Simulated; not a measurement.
Given this structure, the input geometry of an electronic-structure calculation (not necessarily at equilibrium); the starting structure was generated, so it need not be a known form of this composition, written in its standard cell:

Space group P6_3/mmc (No. 194). a = 3.059 Å, b = 3.059 Å, c = 9.969 Å, α = 90.00°, β = 90.00°, γ = 120.00°
```json
{"atom": "Li", "site": "2a", "symmetry": "-3m.", "x": "0.0000", "y": "0.0000", "z": "0.0000"}
{"atom": "Li", "site": "2c", "symmetry": "-6m2", "x": "0.3333", "y": "0.6667", "z": "0.2500"}
```

What does the kinematic electron diffraction pattern along [201] look like at 300 kV (B = 1 Å²)?

Answer. The spots form a centred rectangular net whose two shortest vectors correspond to d = 2.65 Å and 2.34 Å, 63.8° apart. They are 0 1 0 and 1 0 -2. The pattern has symmetry 2mm. Reflections such as 1 -2 -2, 1 1 -2 are allowed by the space group alone, but for these atoms absent or too weak to see.

Strongest reflections with d > 0.81 Å, one of each family (|F|² from tabulated Gaussian fits of the electron scattering factors, times a small damping for the curvature of the Ewald sphere):

```
    hkl  d (Å)  I (strongest = 100)
 1 0 -2  2.339                  100
2 -1 -4  1.304                   24
  0 1 0  2.649                   17
  0 3 0  0.883                    6
 1 2 -2  0.982                    5
3 -1 -6  0.858                    3
```

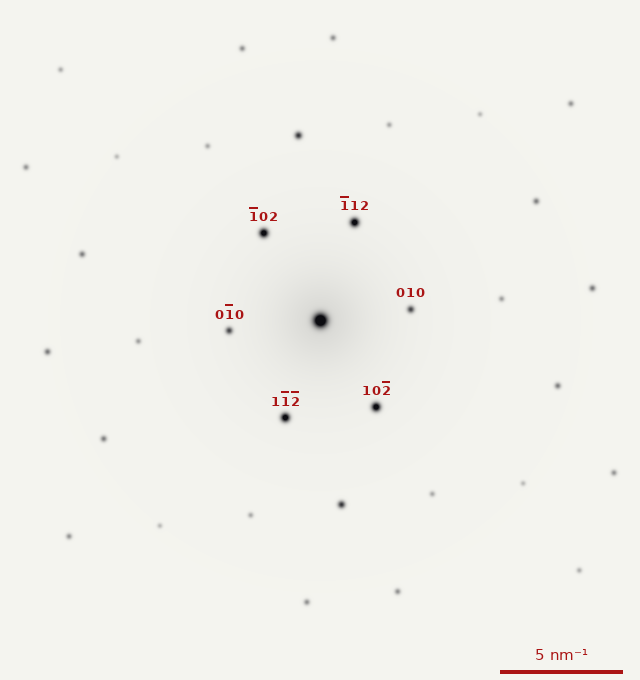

Calculated pattern, seen from the source side with [201] pointing towards the source.

Time and hardware: the run behind this (4 atoms in its input) took 4.7 s on one thread (processor not recorded). The program was a development build.
